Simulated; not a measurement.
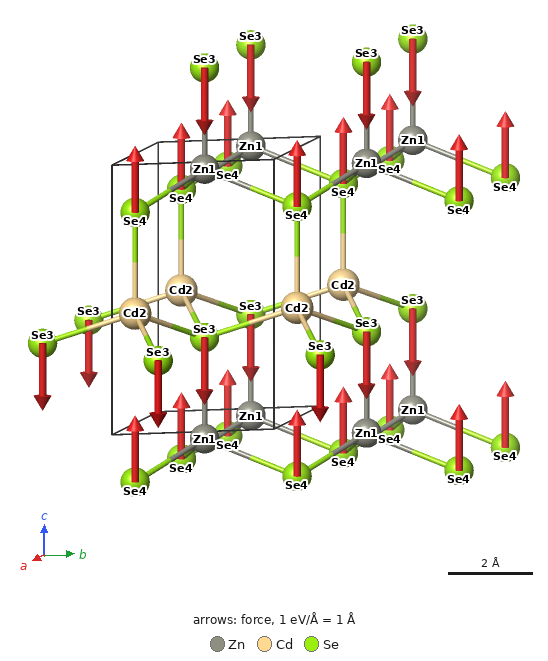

Starting geometry of a crystal of ZnCdSe₂ (a generated structure, set up in P3m1) with the computed forces as red arrows. The picture is a ball-and-stick view of the cell of the calculation, repeated 2 × 2 × 1 with one cell outlined, seen slightly off an axis.

Theory: DFT, PBE, plane waves, PAW.

Input
```yaml
crystal:
  lattice:
    - [4.0021396411, 0.0, 0.0]
    - [-2.0010698205, 3.4659545987, 0.0]
    - [0.0, 0.0, 6.5354940339]
  atoms:
    - { symbol: Zn, position: [0.3333333333, 0.6666666667, 0.0] }
    - { symbol: Cd, position: [0.6666666667, 0.3333333333, 0.5] }
    - { symbol: Se, position: [0.3333333333, 0.6666666667, 0.375] }
    - { symbol: Se, position: [0.6666666667, 0.3333333333, 0.875] }
kpoints:
  mp_grid: { grid: [6, 6, 4] }
hamiltonian:
  xc: pbe
scf:
  occupations: { method: fermi_dirac, width: 0.02 }
relax:
  f_tol: 0.005
  cell: {}
```

Command:
```bash
dft run input.yaml --threads 2 --pin off --max-ram 2211MiB --backend cpu --events-out ev --progress --plain --runs-dir out
```

Question: What follows when this structure is relaxed?

Answer: It isn't relaxed: the largest force vector, on Se3, is 1.64 eV/Å. The atoms end up moving mostly along the starting forces (cosine between the two patterns 0.96). Se3 moves most relative to the cell: 0.13 Å along −c. Largest moves by element: Se 0.13 Å, Cd 0.03 Å, Zn 0.01 Å. Cell: a = b 4.002 → 4.205 Å (+5.1 %), c 6.535 → 6.946 Å (+6.3 %). Volume +17.3 %. Near-neighbour distances that change, for instance: Cd2–Se4 2.451 → 2.674 Å, Cd2–Se3 2.451 → 2.639 Å, Zn1–Se4 2.451 → 2.543 Å, Zn1–Se3 2.451 → 2.481 Å. Among the angles between lasting bonds that change: Cd2–Se3–Cd2 109.5° → 105.6°, Se3–Cd2–Se3 109.5° → 105.6°, Zn1–Se3–Cd2 109.5° → 113.1°. The space group stays P3m1 (No. 156). The energy falls by 173 meV per atom in 4 accepted moves (5 points after the start). Largest force component: 1.6 eV/Å at the start, 0.0041 eV/Å at the end. The pressure goes from 12.63 to 0.00 GPa. The SCF was repeated once at an unchanged geometry on a basis and grid sized afresh for the cell, which shifted the energy by 1.0 meV per atom at most.

Cost: the PBE relaxation behind this (4 atoms in its input) took 41 s on 2 threads of Arm Neoverse N1, with a peak memory of 0.41 GiB. The host was shared, so the time is rough. The program was a development build.
